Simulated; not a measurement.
## Geometry relaxation of AlGa₃N₄ (part 1 of 2)

System: AlGa₃N₄ (I-43m, 8 atoms in the cell).
Method: DFT, r2SCAN+rVV10, plane waves, PAW, no spin polarisation.

The structure was built on a prototype by a generator; it need not be a known phase. The geometry comes from this level: PBEsol.

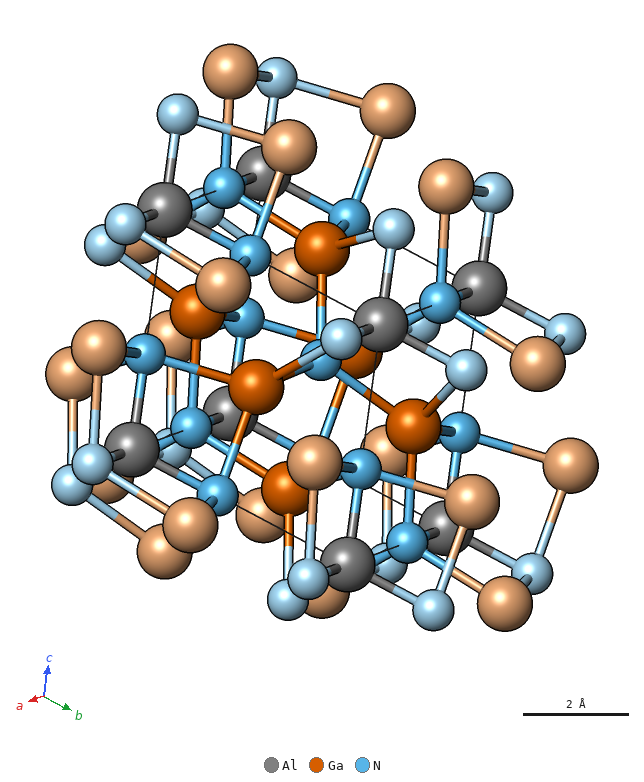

*The structure as given in the input (ball-and-stick view of the cell of the calculation, seen slightly off an axis; neighbours outside the cell are drawn fainter).*

Near neighbours in the crystal (not all of them lie inside the picture): Al has 4 N at 1.85 Å; Ga has 4 N at 2.22 Å; N has 1 Al at 1.85 Å and 3 Ga at 2.22 Å.

**Summary**

| quantity | value |
| --- | --- |
| outcome | converged |
| space group (tolerance 0.01 Å) | I-43m (217) |
| electrons treated | 62 |
| free energy | −13443.2483 eV |
| Fermi energy | 11.963 eV |
| band gap | none (metallic) |
| pressure | 0.00 GPa |
| final volume | 77.87 Å³ |
| largest force (length of the vector) at the end | 0.006 eV/Å |
| final cell | a = 4.659 Å, b = 4.659 Å, c = 4.659 Å, α = 109.47°, β = 109.47°, γ = 109.47° |
| hardware | 4 threads of Arm Neoverse V1, 24 GiB of memory available, shared host |
| wall time | 17 s (CPU time 64 s) |
| peak memory | 0.65 GiB |

**The input**
```yaml
crystal:
  lattice:
    - [-2.693966768, 2.693966768, 2.693966768]
    - [2.693966768, -2.693966768, 2.693966768]
    - [2.693966768, 2.693966768, -2.693966768]
  atoms:
    - { symbol: Al, position: [0.0, 0.0, 0.0] }
    - { symbol: Ga, position: [0.0, 0.5, 0.5] }
    - { symbol: Ga, position: [0.5, 0.0, 0.5] }
    - { symbol: Ga, position: [0.5, 0.5, 0.0] }
    - { symbol: "N", position: [0.3974973749, 0.0, 0.0] }
    - { symbol: "N", position: [0.0, 0.3974973749, 0.0] }
    - { symbol: "N", position: [0.0, 0.0, 0.3974973749] }
    - { symbol: "N", position: [0.6025026251, 0.6025026251, 0.6025026251] }
kpoints:
  mp_grid: { grid: [6, 6, 6] }
hamiltonian:
  xc: r2scan
  dispersion: rvv10
scf:
  occupations: { method: fermi_dirac, width: 0.03 }
relax:
  f_tol: 0.01
  cell: {}
  max_steps: 120
output:
  write_density: true
  write_potential: true
  elf: true
  volumetric_format: npy
```

Run as:
```bash
dft run input.yaml --threads 4 --pin off --max-ram 4608MiB --backend cpu --events-out ev --progress --plain --runs-dir out
```

**Log**
```
Engine: dft, aarch64-unknown-linux-gnu
Pseudopotentials: kind: paw
Pseudopotential: Al, paw, valence charge 3, recommended cutoff 500 eV (meta_gga), Al.paw
Pseudopotential: Ga, paw, valence charge 13, recommended cutoff 500 eV (meta_gga), Ga.paw
Pseudopotential: N, paw, valence charge 5, recommended cutoff 500 eV (meta_gga), N.paw
Functional definition: r2SCAN+rVV10
  parameter k0 = 0.174
  parameter k1 = 0.065
  parameter a1 = 4.9479
  exchange = r2scan_x(k0 = k0, k1 = k1, a1 = a1)
  correlation = r2scan_c + rvv10(11.95, 0.0093)
Crystal: 8 atoms, lattice volume = 78.205 Å³
Basis set: ecut = 500 eV, 1985 PW (Γ), exchange–correlation on 160×160×160 points (64 copies of the dense FFT grid, shifted against one another)
Bands: 39, of which v1, the nominal top of the filled ones, is band 31 counted from 1 (30 counted from 0)
Symmetry: 24 space group operations
Space group: I-43m (ITA 217), of the structure as read, at distance tolerance 4.3e-5 Å
k-points: 16 of 216 (time reversal used)
Non-local potential: Al, projectors of the file, l = 0: 2, l = 1: 2, l = 2: 1
Non-local potential: Ga, projectors of the file, l = 0: 2, l = 1: 2, l = 2: 3, l = 3: 1
Non-local potential: N, projectors of the file, l = 0: 2, l = 1: 2, l = 2: 1
PAW form: soft (Blöchl's): semilocal exchange-correlation on the pseudo side does not see the compensation charge
rVV10 density: all electrons in the spheres
PAW frozen core: Al, regenerated for the run's functional (the file was generated under x = pbe(κ = 0.804, μ = 0.2195149727645171), c = pbe(β = 0.06672455060314922))
PAW frozen core: Ga, regenerated for the run's functional (the file was generated under x = pbe(κ = 0.804, μ = 0.2195149727645171), c = pbe(β = 0.06672455060314922))
PAW frozen core: N, regenerated for the run's functional (the file was generated under x = pbe(κ = 0.804, μ = 0.2195149727645171), c = pbe(β = 0.06672455060314922))
PAW one-centre angular grid: Al, 302 points (default); XC on 160 Gauss nodes
PAW one-centre angular grid: Ga, 590 points (default); XC on 160 Gauss nodes
PAW one-centre angular grid: N, 302 points (default); XC on 160 Gauss nodes
Initial density: superposition of atomic densities (neutral atoms: chi_scale 0, normalization atom), corrected by the library's trained network
Initial wavefunctions: pseudopotential atomic-orbital guess
Functional: x = r2scan, c = r2scan + rvv10(b = 11.95, C = 0.0093); τ floored in thin density (d = 2e-4 eV/Å³)
SCF iter   1: F=—  HF=-13442.970563 eV  |F-HF|=—  |Δ(HF+E_count)|=         —  Δρ=1.22e-2  dr2=6.41e-2  dr2_τ=3.04e-1  ethr=1.77e-3  ⟨swp⟩=5.9  Hψ=2394  notcnv=0
preconditioner: auto → Resta (q_TF=auto, 2.625 Å⁻¹)  ε∞=5.1  [insulator: Δε(μ)=1.028 eV  Ē_g=16.371 eV  σ=0.030 eV  W_gap=0.68  n_scr=18 (ndim 8)  ℏωp=33.1 eV  f_vac=0.000  D(μ)=0.21/eV (n_scr^D=0)  ε∞_Penn≈5.1]
SCF iter   2: F=—  HF=-13443.237698 eV  |F-HF|=—  |Δ(HF+E_count)|=   2.67e-1  Δρ=7.25e-3  dr2=3.30e-2  dr2_τ=4.15e-4  ethr=1.03e-4  ⟨swp⟩=2.4  Hψ=1354  notcnv=0  defer=32
SCF iter   3: F=—  HF=-13443.239085 eV  |F-HF|=—  |Δ(HF+E_count)|=   1.39e-3  Δρ=3.62e-3  dr2=4.32e-3  dr2_τ=8.76e-4  ethr=5.32e-5  ⟨swp⟩=2.4  Hψ=1054  notcnv=0  defer=32
SCF iter   4: F=—  HF=-13443.238582 eV  |F-HF|=—  |Δ(HF+E_count)|=   5.03e-4  Δρ=7.26e-4  dr2=2.05e-4  dr2_τ=4.20e-5  ethr=6.97e-6  ⟨swp⟩=2.0  Hψ=1134  notcnv=0  defer=32
SCF iter   5: F=—  HF=-13443.238678 eV  |F-HF|=—  |Δ(HF+E_count)|=   9.68e-5  Δρ=1.65e-4  dr2=1.58e-5  dr2_τ=6.90e-7  ethr=3.30e-7  ⟨swp⟩=2.2  Hψ=816  notcnv=0  defer=32
SCF iter   6: F=—  HF=-13443.238691 eV  |F-HF|=—  |Δ(HF+E_count)|=   1.29e-5  Δρ=5.94e-5  dr2=2.31e-6  dr2_τ=1.86e-7  ethr=2.54e-8  ⟨swp⟩=2.0  Hψ=1089  notcnv=0  defer=32
SCF iter   7: F=-13443.238691 eV  HF=-13443.238691 eV  |F-HF|=2.49e-8  |Δ(HF+E_count)|=  3.75e-10  Δρ=7.60e-6  dr2=3.84e-8  dr2_τ=3.05e-9  ethr=1.61e-10  ⟨swp⟩=6.4  Hψ=3976  notcnv=0
SCF 1 converged in 7 iterations: F = -13443.238691 eV  dr2 = 3.84e-8
  greatest PAW one-centre occupation: 0.995 electrons in one spin orbital (limit 2), on the Ga atom at site 2 (counted from 0), in its partial waves of l = 2
relax step   1: F+E_penalty+E_count = -13443.23869128 eV  Δ(F+E_penalty+E_count) = +0.000e0 eV  max|allowed force component| = 1.846e-1 eV/Å  Δτ_max = 0.0000 Å  P = -1.629 GPa  Ω = 78.205 Å³  (7 SCF iters, dr2 threshold 1.00e-7 eV, accepted)
Crystal: 8 atoms, lattice volume = 78.114 Å³
rVV10 density: all electrons in the spheres
Initial density: handed on by an earlier stage of this run
Initial wavefunctions: those handed on with the density
iter 1 solved again at ethr=1.72e-6 eV; its pass at ethr=3.10e-3 eV (dr2=1.07e-3 eV) is discarded
SCF iter   1: F=—  HF=-13443.246206 eV  |F-HF|=—  |Δ(HF+E_count)|=         —  Δρ=1.32e-3  dr2=1.11e-3  dr2_τ=4.37e-3  ethr=1.72e-6  ⟨swp⟩=2.0  Hψ=2426  notcnv=0
preconditioner: auto → Resta (q_TF=auto, 2.625 Å⁻¹)  ε∞=5.1  [insulator: Δε(μ)=1.043 eV  Ē_g=16.362 eV  σ=0.030 eV  W_gap=0.68  n_scr=18 (ndim 8)  ℏωp=33.1 eV  f_vac=0.000  D(μ)=0.21/eV (n_scr^D=0)  ε∞_Penn≈5.1]
SCF iter   2: F=—  HF=-13443.246188 eV  |F-HF|=—  |Δ(HF+E_count)|=   1.84e-5  Δρ=6.96e-4  dr2=2.79e-4  dr2_τ=1.05e-5  ethr=1.72e-6  ⟨swp⟩=2.0  Hψ=801  notcnv=0
SCF iter   3: F=—  HF=-13443.246131 eV  |F-HF|=—  |Δ(HF+E_count)|=   5.72e-5  Δρ=1.80e-4  dr2=2.58e-5  dr2_τ=4.29e-6  ethr=4.50e-7  ⟨swp⟩=2.1  Hψ=852  notcnv=0
SCF iter   4: F=—  HF=-13443.246126 eV  |F-HF|=—  |Δ(HF+E_count)|=   4.77e-6  Δρ=5.00e-5  dr2=1.65e-6  dr2_τ=7.74e-8  ethr=4.16e-8  ⟨swp⟩=2.0  Hψ=1104  notcnv=0
SCF iter   5: F=-13443.246126 eV  HF=-13443.246126 eV  |F-HF|=1.94e-9  |Δ(HF+E_count)|=   1.49e-7  Δρ=2.65e-5  dr2=3.56e-7  dr2_τ=1.85e-8  ethr=1.29e-9  ⟨swp⟩=8.4  Hψ=4820  notcnv=0
SCF 2 converged in 5 iterations: F = -13443.246126 eV  dr2 = 3.56e-7
  greatest PAW one-centre occupation: 0.995 electrons in one spin orbital (limit 2), on the Ga atom at site 3 (counted from 0), in its partial waves of l = 2
relax step   2: F+E_penalty+E_count = -13443.24612573 eV  Δ(F+E_penalty+E_count) = -7.434e-3 eV  max|allowed force component| = 8.578e-2 eV/Å  Δτ_max = 0.0071 Å  P = -0.971 GPa  Ω = 78.114 Å³  energy of the carried Pulay correction = +4.744e-5 eV  (5 SCF iters, dr2 threshold 8.00e-7 eV, accepted)
Crystal: 8 atoms, lattice volume = 77.866 Å³
rVV10 density: all electrons in the spheres
iter 1 solved again at ethr=1.78e-6 eV; its pass at ethr=3.10e-3 eV (dr2=1.10e-3 eV) is discarded
SCF iter   1: F=—  HF=-13443.248453 eV  |F-HF|=—  |Δ(HF+E_count)|=         —  Δρ=1.23e-3  dr2=1.14e-3  dr2_τ=2.91e-3  ethr=1.78e-6  ⟨swp⟩=2.2  Hψ=2779  notcnv=0
preconditioner: auto → Resta (q_TF=auto, 2.627 Å⁻¹)  ε∞=5.1  [insulator: Δε(μ)=1.065 eV  Ē_g=16.389 eV  σ=0.030 eV  W_gap=0.68  n_scr=18 (ndim 8)  ℏωp=33.1 eV  f_vac=0.000  D(μ)=0.21/eV (n_scr^D=0)  ε∞_Penn≈5.1]
SCF iter   2: F=—  HF=-13443.248636 eV  |F-HF|=—  |Δ(HF+E_count)|=   1.84e-4  Δρ=6.17e-4  dr2=2.80e-4  dr2_τ=8.98e-6  ethr=1.78e-6  ⟨swp⟩=2.0  Hψ=827  notcnv=0
SCF iter   3: F=—  HF=-13443.248580 eV  |F-HF|=—  |Δ(HF+E_count)|=   5.67e-5  Δρ=1.26e-4  dr2=1.07e-5  dr2_τ=1.01e-6  ethr=4.52e-7  ⟨swp⟩=2.0  Hψ=802  notcnv=0
SCF iter   4: F=—  HF=-13443.248580 eV  |F-HF|=—  |Δ(HF+E_count)|=   4.41e-7  Δρ=4.02e-5  dr2=1.06e-6  dr2_τ=4.42e-8  ethr=1.73e-8  ⟨swp⟩=2.0  Hψ=1113  notcnv=0
SCF iter   5: F=-13443.248579 eV  HF=-13443.248579 eV  |F-HF|=8.22e-8  |Δ(HF+E_count)|=   6.77e-7  Δρ=2.13e-5  dr2=2.48e-7  dr2_τ=1.24e-8  ethr=1.29e-9  ⟨swp⟩=8.5  Hψ=4836  notcnv=0
SCF 3 converged in 5 iterations: F = -13443.248579 eV  dr2 = 2.48e-7
relax step   3: F+E_penalty+E_count = -13443.24857938 eV  Δ(F+E_penalty+E_count) = -2.454e-3 eV  max|allowed force component| = 3.122e-3 eV/Å  Δτ_max = 0.0055 Å  P = -0.002 GPa  Ω = 77.866 Å³  energy of the carried Pulay correction = +1.770e-4 eV  (5 SCF iters, dr2 threshold 8.00e-7 eV, accepted)
rVV10 density: all electrons in the spheres
Initial wavefunctions: pseudopotential atomic-orbital guess (no wavefunctions were taken with the density)
iter 1 solved again at ethr=1.86e-8 eV; its pass at ethr=3.10e-3 eV (dr2=1.15e-5 eV) is discarded
SCF iter   1: F=—  HF=-13443.248326 eV  |F-HF|=—  |Δ(HF+E_count)|=         —  Δρ=2.90e-5  dr2=3.32e-7  dr2_τ=4.84e-8  ethr=1.86e-8  ⟨swp⟩=3.1  Hψ=4220  notcnv=0
preconditioner: auto → Resta (q_TF=auto, 2.627 Å⁻¹)  ε∞=5.1  [insulator: Δε(μ)=1.063 eV  Ē_g=16.392 eV  σ=0.030 eV  W_gap=0.68  n_scr=18 (ndim 8)  ℏωp=33.1 eV  f_vac=0.000  D(μ)=0.21/eV (n_scr^D=0)  ε∞_Penn≈5.1]
SCF iter   2: F=—  HF=-13443.248323 eV  |F-HF|=—  |Δ(HF+E_count)|=   3.13e-6  Δρ=1.53e-5  dr2=1.06e-7  dr2_τ=9.26e-9  ethr=5.35e-10  ⟨swp⟩=2.2  Hψ=1124  notcnv=0
SCF iter   3: F=—  HF=-13443.248323 eV  |F-HF|=—  |Δ(HF+E_count)|=   4.67e-8  Δρ=5.76e-6  dr2=1.71e-8  dr2_τ=1.61e-9  ethr=1.71e-10  ⟨swp⟩=2.0  Hψ=1087  notcnv=0
SCF iter   4: F=—  HF=-13443.248323 eV  |F-HF|=—  |Δ(HF+E_count)|=   6.92e-9  Δρ=1.22e-6  dr2=1.02e-9  dr2_τ=9.15e-11  ethr=2.76e-11  ⟨swp⟩=2.0  Hψ=1113  notcnv=0
SCF iter   5: F=-13443.248323 eV  HF=-13443.248323 eV  |F-HF|=0.00e0  |Δ(HF+E_count)|=  4.62e-10  Δρ=3.41e-7  dr2=5.22e-11  dr2_τ=3.81e-12  ethr=1.00e-12  ⟨swp⟩=4.8  Hψ=3252  notcnv=0
SCF 4 converged in 5 iterations: F = -13443.248323 eV  dr2 = 5.22e-11
relax step   4: F+E_penalty+E_count = -13443.24832304 eV  Δ(F+E_penalty+E_count) = +2.563e-4 eV  max|allowed force component| = 3.266e-3 eV/Å  Δτ_max = 0.0000 Å  P = -0.002 GPa  Ω = 77.866 Å³  stress off target by 1.84e-3 GPa  SCF on the basis re-selected at this cell (its energy is not comparable with the rows above)  (5 SCF iters)
```

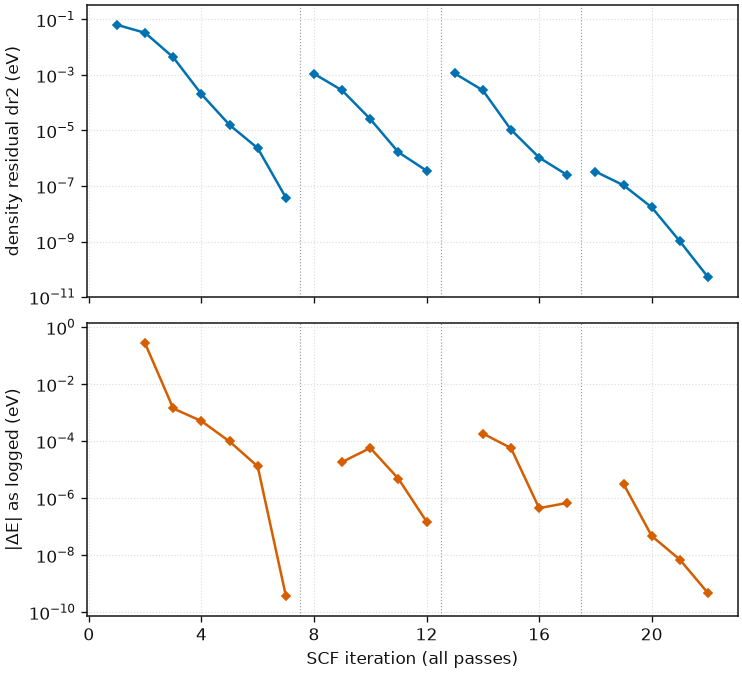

*Convergence of the self-consistent field: density residual dr2 and size of the energy change against the SCF iteration. The dotted lines part the SCF passes of the relaxation: geometry steps, rejected trials and re-solves on a re-selected basis.*

The passes take 7, 5, 5 and 5 iterations.

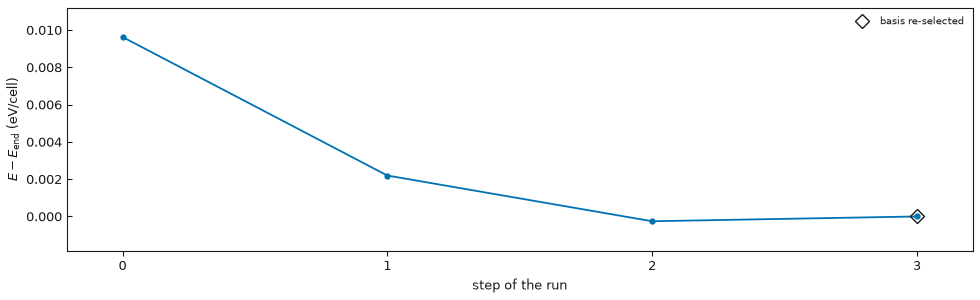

*Progress of the relaxation, step by step (the first geometry is step 0 here and step 1 in the log).*

The largest moves relative to the cell, 0.013 Å, are those of N5, N6, N7 and N8. Ga and Al stay in place. Over 2 geometry steps the energy falls by 9.9 meV per cell of the calculation. Largest force component: 0.18 eV/Å at the start, 0.0033 eV/Å at the end. The pressure goes from −1.63 to 0.00 GPa. A last SCF at the same geometry on a re-selected plane-wave basis shifts the energy by +0.3 meV per cell of the calculation. (Atoms are counted from 1 in the order of the input.)
